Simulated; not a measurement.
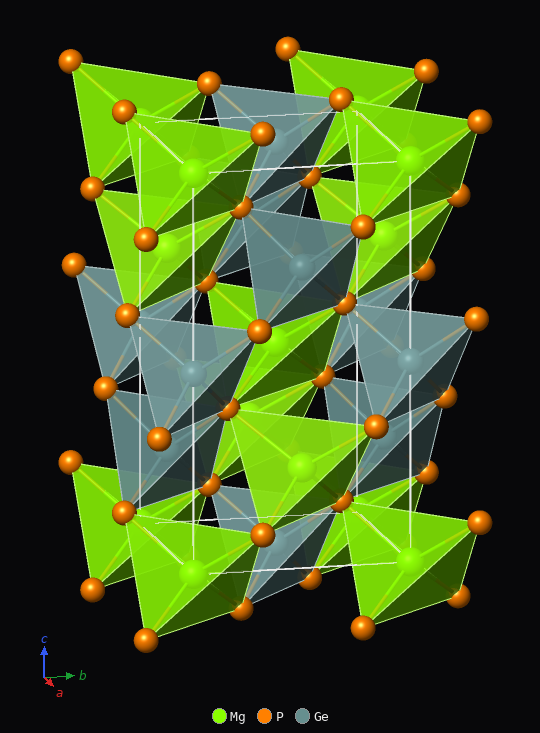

Polyhedral representation of a periodic structure, projected slightly off an axis. One conventional unit cell is framed, with atoms on its boundary repeated. Some neighbours outside the box are added.

MgGeP$_{2}$, chalcopyrite, space group I-42d (No. 122), a = 5.761 Å, b = 5.761 Å, c = 10.630 Å, α = 90.00°, β = 90.00°, γ = 90.00°. Origin of the cell: a structure type filled with these elements by a generator (whether the compound takes this form wasn't checked). Earlier steps of the study may have refined or changed the cell and positions. The program was used for an electronic-structure calculation on it.

This one geometry was computed with an electronic-structure code (DFT, plane waves, PAW) at five levels of theory: HSE06, PBE, PBE with spin-orbit coupling, PBE0 and r2SCAN. It was relaxed beforehand with r2SCAN.

### Which level gives the highest pressure at this volume, and what does that say about its equilibrium volume?

Highest: PBE (1.7 GPa) and PBE with spin-orbit coupling (1.7 GPa), which points to the largest equilibrium volume. Lowest, with the smallest volume: HSE06 (-0.1 GPa), PBE0 (-0.2 GPa) and r2SCAN (0.0 GPa). Levels within 0.5 GPa of each other can't be told apart.

### How does the band gap change with the level of theory?

PBE with spin-orbit coupling: a gap of 1.48 eV, direct; PBE: a gap of 1.48 eV, direct; r2SCAN: a gap of 1.74 eV, direct; HSE06: a gap of 2.12 eV, direct; PBE0: a gap of 2.77 eV, direct.

### Collect the results in a table.

| level | cutoff (eV) | k-mesh of the run's cell | gap (eV) | pressure (GPa) |
| --- | --- | --- | --- | --- |
| HSE06 | 420 | 4×4×4 | 2.12 | -0.1 |
| PBE | 420 | 6×6×6 | 1.48 | 1.7 |
| PBE with spin-orbit coupling | 420 | 6×6×6 | 1.48 | 1.7 |
| PBE0 | 420 | 4×4×4 | 2.77 | -0.2 |
| r2SCAN | 500 | 6×6×6 | 1.74 | 0.0 |

Gaps are taken on the k-mesh, the band path or extra points of each run.
